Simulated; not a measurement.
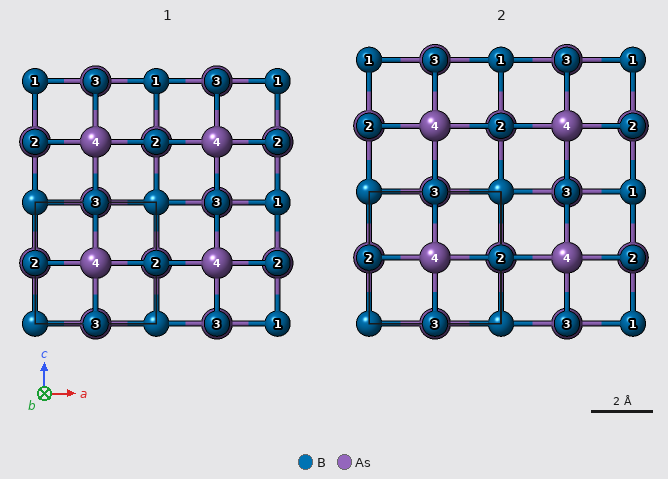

Two geometries of a crystal of BAs (a generated structure, set up in Pm-3m) (coarse preliminary run), drawn at one scale. One is the start of a relaxation, the other its converged end. The picture is a ball-and-stick view of the cell of the calculation, repeated 2 × 1 × 2 with one cell outlined, seen along the b axis.

Theory: DFT PBE, scalar-relativistic, plane waves, PAW. (plane-wave cutoff 420 eV; k-point mesh 4 × 4 × 4; occupations gaussian; smearing width 0.1 eV; no spin polarisation; cell and atoms relaxed; force threshold 0.04 eV/Å; at most 70 steps)

Q: Which geometry has the lower energy?

A: Structure 2 is the relaxed one. No atom moves by more than 0.005 Å relative to the cell. The drawn cell changes as follows: a = b = c 4.040 → 4.396 Å (+8.8 %); the volume changes by +28.8 %. Near-neighbour distances that change, for instance: As–B 2.020 → 2.198 Å. The space group stays Pm-3m (No. 221). After 4 accepted moves (6 points after the start) the energy has fallen by 316 meV per atom. All forces vanish by symmetry, so only the cell relaxes. Pressure: 41.21 GPa at the start and 0.01 GPa at the end. The SCF was repeated twice at an unchanged geometry on a basis and grid sized afresh for the cell, which shifted the energy by 5.8 meV per atom at most. The run took 38 s on 1 thread of Intel(R) Xeon(R) Processor @ 2.50GHz (Skylake/Cascade Lake), with other jobs on the host, peak memory 0.37 GiB.

Limits of the set-up: the k-point mesh may be coarse for a cell with partly filled bands.
